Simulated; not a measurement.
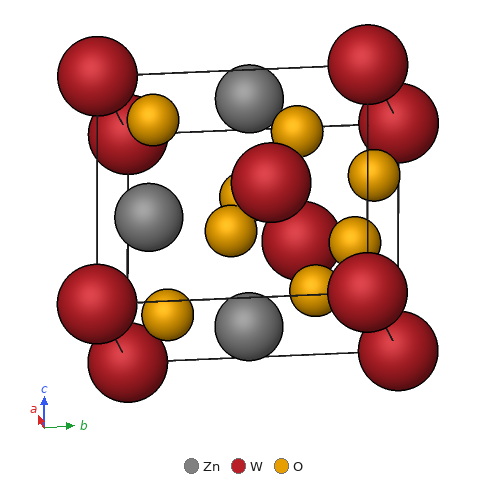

View from a general direction, drawn as a spheres-only model. The frame is the unit cell; atoms at its boundary are shown with their periodic copies.

ZnWO4, a = 4.66 Å, b = 5.64 Å, c = 4.89 Å, α = 89.72°, β = 90.74°, γ = 89.51°.

Results below were computed with DFT, PAW plane waves, PBE; the settings were a plane-wave cutoff of 420 eV, the zone sampled with 4×3×4 points, Gaussian smearing of 0.036 eV, collinear spins.

**Is the electronic structure metallic or gapped?**

An insulator at this level, with a gap of 3.69 eV on the k-mesh (the true edges may lie between mesh points, so the gap can be somewhat smaller).

**Which way would the volume go on relaxing?**

The computed pressure is 60.6 GPa (compressed: it would expand). The stress isn't hydrostatic: its largest component is 70.0 GPa in size.

This is a known structure type with the cell strained and the atoms shaken on purpose, not relaxed. The program was used for an electronic-structure calculation on it.

At this level of theory the cell isn't at rest (compressed, at 61 GPa and force components up to 10.0 eV/Å), so its distances can differ from those at equilibrium, the more so the softer the solid.

Timing: the run behind this (12 atoms in its input) took 1.7 min of wall time on 2 threads (processor not recorded). The program was a development build.
